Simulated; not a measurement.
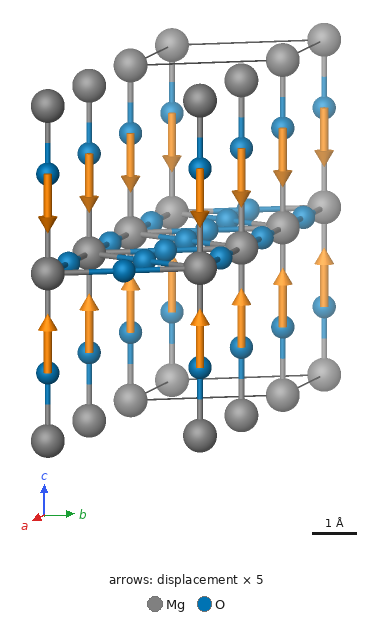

This is a relaxation of crystalline Mg₂O₅ (a generated structure, set up in P6/mmm) (coarse preliminary run). The starting structure is drawn; orange arrows show the displacements (the part carried along by the change of the cell is left out), 5 times their true length.

Style: ball-and-stick. Shown: the cell of the calculation, repeated 3 × 1 × 1 with one cell outlined, slightly off an axis.

The calculation used DFT PBE, scalar-relativistic, plane waves, PAW.

Input file:
```yaml
crystal:
  lattice:
    - [3.58375651, 0.0, 0.0]
    - [-1.79187825, 3.10362418, 0.0]
    - [0.0, 0.0, 7.6941726]
  atoms:
    - { symbol: Mg, position: [0.0, 0.0, 0.0] }
    - { symbol: Mg, position: [0.0, 0.0, 0.5] }
    - { symbol: O, position: [0.5, 0.0, 0.5], spin: 1.0 }
    - { symbol: O, position: [0.0, 0.5, 0.5], spin: 1.0 }
    - { symbol: O, position: [0.5, 0.5, 0.5], spin: 1.0 }
    - { symbol: O, position: [0.0, 0.0, 0.20306568], spin: 1.0 }
    - { symbol: O, position: [0.0, 0.0, 0.79693432], spin: 1.0 }
basis:
  ecutwfc: 420
kpoints:
  mp_grid: { grid: [6, 6, 2] }
hamiltonian:
  xc: pbe
scf:
  occupations: { method: gaussian, width: 0.1 }
  lower_state_search: "off"
output:
  forces: true
  stress: true
  eigenvalues: true
  populations: true
magnetization:
  spin_polarized: true
relax:
  adjacent_minimum: "off"
  f_tol: 0.04
  max_steps: 70
  cell: { stress_tol: 0.4 }
```

Launched with:
```bash
dft run input.yaml --threads 1 --pin off --max-ram 2048MiB --backend cpu --events-out ev --progress --plain --runs-dir out
```

**Which element moves most?**

Oxygen: up to 0.27 Å, against 0.00 Å for magnesium.

**What happened in the run?**

The largest moves relative to the cell, 0.27 Å, are those of O6 and O7. O6 goes along +c. Mg stays in place. The volume changes by +39.8 %, with a = b 3.584 → 4.253 Å (+18.7 %), c 7.694 → 7.636 Å (−0.8 %). Among the contacts that change: Mg2–O3 1.792 → 2.126 Å, O3–O4 1.792 → 2.126 Å, Mg2–O6 2.285 → 1.994 Å, Mg1–O6 1.562 → 1.824 Å. The space group stays P6/mmm (No. 191). The energy falls by 5.769 eV per cell of the calculation in 7 accepted moves (9 points after the start). The largest force component goes from 10 to 0.033 eV/Å. Pressure: 49.81 GPa at the start and −0.13 GPa at the end. At 2 points the geometry stayed and the basis and grid were re-selected for the new cell (energy shift of 0.448 eV per cell of the calculation at most each time). The run may lie on a higher electronic state than the lowest, so the end point isn't shown to be the ground-state structure. The run took 3.6 min on 1 thread of Arm Neoverse N1, on a shared host, peak memory 0.52 GiB.

Limits of the set-up: the k-point mesh may be coarse for a cell with partly filled bands.
